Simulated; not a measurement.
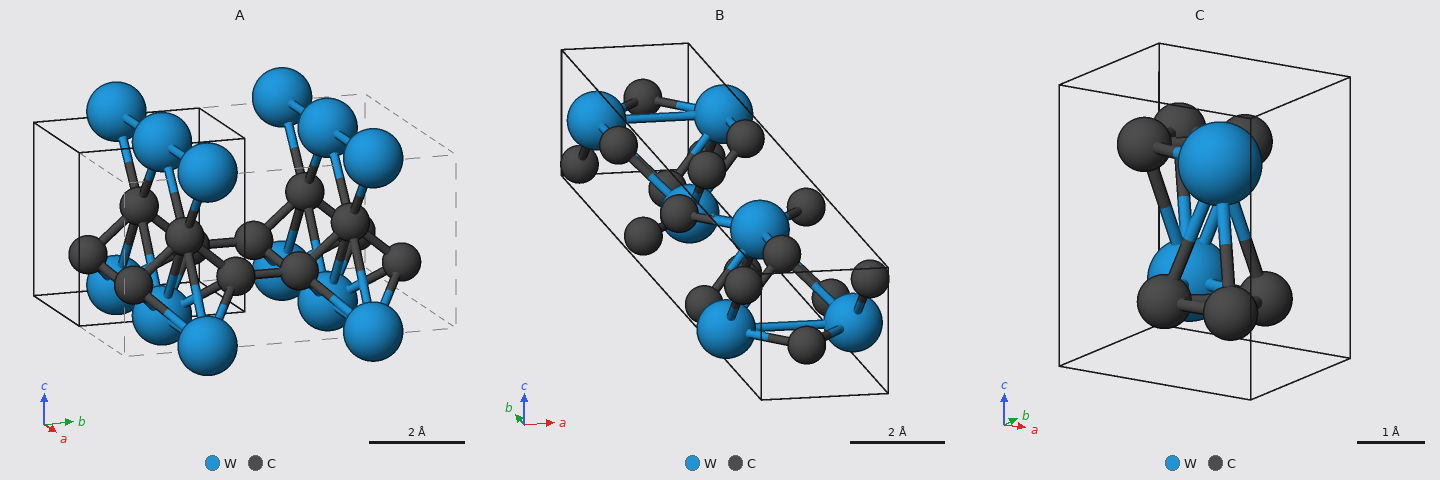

Three structures of WC₃, each relaxed to rest (conventional cells in solid outline, small ones repeated, each panel with its own scale). Method: DFT PBE, scalar-relativistic, plane waves, PAW, without spin polarisation.

### What are the structures shown?

A: 4 atoms a cell on a primitive orthorhombic lattice, Pmm2; B: 16 atoms a cell on a base-centred orthorhombic lattice, Cmcm; C: 8 atoms a cell on a primitive hexagonal lattice, P6_3/mmc.

### Which of these is lowest in energy, and how far above it do the others lie?

A, then C (+824 meV/atom) and B (+909 meV/atom), energies at zero smearing.

### Collect the results in a table.

| panel | structure | E − E(lowest) (meV/atom) | volume (Å³/atom) | gap (eV) |
| --- | --- | --- | --- | --- |
| A | Pmm2 | 0 | 10.1 | metal |
| C | P6_3/mmc | 824 | 9.2 | metal |
| B | Cmcm | 909 | 9.9 | metal |

Some of these may be structure types tried for this composition rather than known phases, and the most stable form need not be among them. Gaps are taken on the k-mesh, the band path or extra points of each run.

Run times: 3 timed runs behind this (PBE cell relaxation; inputs of 4 to 8 atoms) needed 4.5 to 41 min of wall time each, on one thread (processor not recorded). Launch command: `dft run input.yaml --threads 1 --pin off --max-ram 2560MiB --backend cpu --events-out ev --progress --plain --runs-dir out`. The program was a development build.
